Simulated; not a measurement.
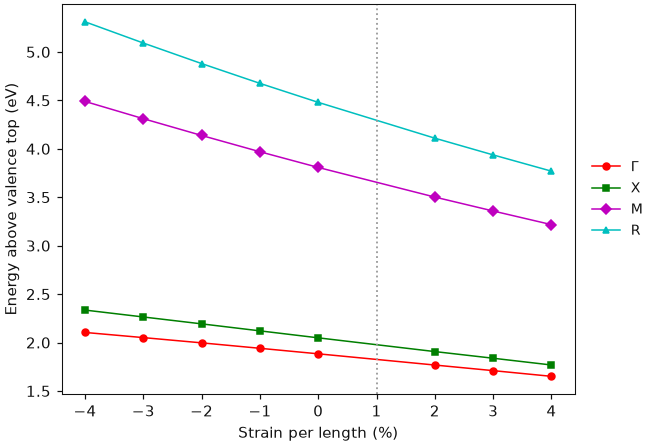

Lowest conduction level at each named k point, counted from the valence-band top at R. The names follow the standardised cell of this lattice; in reduced coordinates of the cell that was run, X is (0, 0.5, 0), M is (0.5, 0.5, 0) and R is (0.5, 0.5, 0.5). One run is left out (dotted line).

System: cubic perovskite-type SrTiO3, space group Pm-3m, 5 atoms in the cell, relaxed with r2SCAN; unstrained, cubic a = 3.907 Å. All lengths are scaled by the strain listed; symmetry fixes the atoms. Points keep the names and reduced coordinates of the unstrained primitive cell. Computed with an electronic-structure code: PBE, built-in PAW set, no spin polarisation, no spin-orbit coupling, 6×6×6 k mesh, 420 eV cutoff.

```csv
strain,Γ (eV),X (eV),M (eV),R (eV)
−4 %,2.10,2.34,4.49,5.31
−3 %,2.05,2.26,4.31,5.09
−2 %,2.00,2.19,4.14,4.88
−1 %,1.94,2.12,3.97,4.68
0 %,1.88,2.05,3.81,4.48
+2 %,1.77,1.91,3.50,4.11
+3 %,1.71,1.84,3.36,3.94
+4 %,1.65,1.77,3.22,3.77
```

**Estimate the values at +1 %.**

Fits through the other points give 1.82 eV at Γ (a straight line), 1.98 eV at X (a straight line), 3.65 eV at M (a parabola) and 4.29 eV at R (a parabola). The run itself gives 1.83, 1.98, 3.65 and 4.29 eV, within 0.01 eV of the estimates.

**How fast do the levels move with strain?**

Straight lines through the points have slopes of −57 at Γ, −71 at X, −159 at M and −193 at R (meV for each 1 % of strain). The points bend away from straight lines by up to 0.04 eV, so these are means over the range.

LDA, GGA and most meta-GGA functionals understate gaps. The cell was built by a generator and needn't be a form met in nature.

Time and hardware: 9 timed runs behind this (PBE single point; inputs of 5 atoms) took 0.88 to 3.6 s of wall time each (median 1.1 s), on 2 threads of AMD EPYC 7R13 (Zen 3), where recorded. Some hosts were shared with other jobs. The program was a development build.
